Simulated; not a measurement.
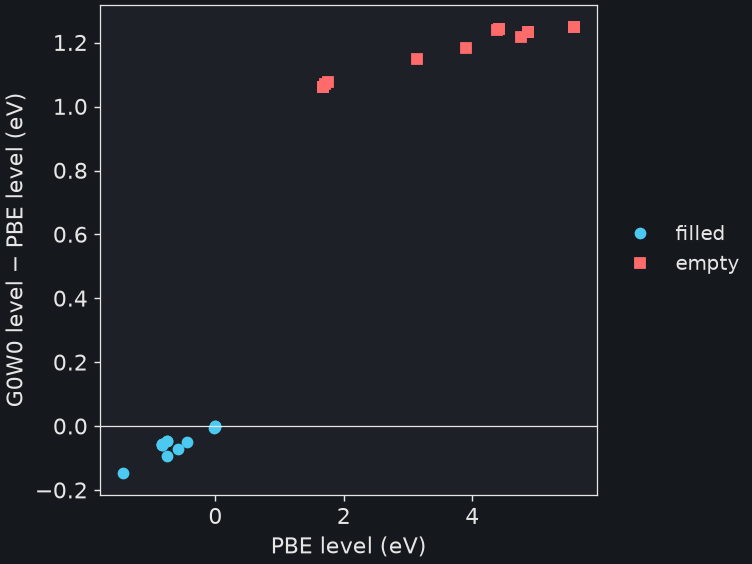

Change of each level from PBE to G0W0 against its PBE energy, both sets counted from their own valence top.

System: cubic perovskite-type NaNbO₃, space group Pm-3m (No. 221), 5 atoms in the cell, relaxed with r2SCAN; cubic a = 3.948 Å. Starting point: PBE, built-in PAW set, no spin polarisation, no spin-orbit coupling, 4×4×4 k mesh, 420 eV cutoff, fixed occupations. Many-body step: G0W0 with empty bands 183, screening cutoff 120 eV and frequency treatment contour deformation.

By how much does the gap open?

Over the k points that were corrected, the smallest gap goes from 1.68 eV in PBE (R to Γ) to 2.74 eV in G0W0 (R to Γ), a change of +1.06 eV (+63 %).

What are the quasiparticle weights at the band edges?

The quasiparticle weight (renormalisation factor) lies between 0.69 and 0.77 for the top filled and first empty levels.

Is the correction a rigid shift of the empty levels?

Counted from the valence top, the lowest empty level moves by +1.06 eV at Γ, +1.08 eV at X and +1.25 eV at R; over the 7 points that were corrected the shifts run from +1.06 to +1.25 eV: a spread of 0.19 eV on a mean of 1.16 eV, so one scissor shift describes this level only roughly.

| k point | PBE direct gap (eV) | G0W0 direct gap (eV) |
| --- | --- | --- |
| Γ | 2.43 | 3.54 |
| X | 2.59 | 3.73 |
| R | 5.59 | 6.84 |

The k mesh is thin for GW. NaNbO3 is cubic only at high temperature; at room temperature it is distorted. Bands, cutoffs and mesh are finite, so these values aren't at the basis limit.
